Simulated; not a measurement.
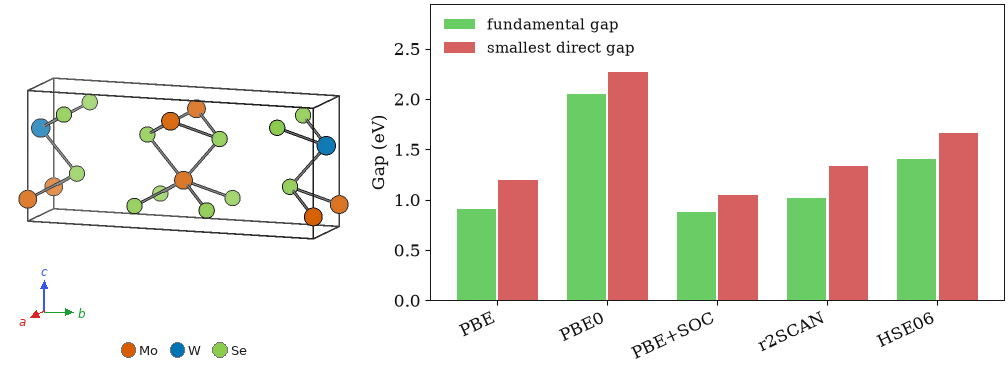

Gaps of Mo₃WSe₈, space group Pmm2, 12 atoms in the cell, 2H bulk host type, at several levels of theory on one cell (plane waves and PAW; edges over the mesh and the special points).

How does the gap depend on the level, and does its kind change?

In rising order: PBE+SOC 0.88 eV, PBE 0.90 eV, r2SCAN 1.02 eV, HSE06 1.40 eV and PBE0 2.05 eV. It is indirect at every level.

Time and hardware: 5 timed runs behind this needed 17 s to 2.8 min of wall time each (median 47 s), on one NVIDIA H100 GPU, with 2 threads of AMD EPYC 7R13 (Zen 3). Shared machines; development build.
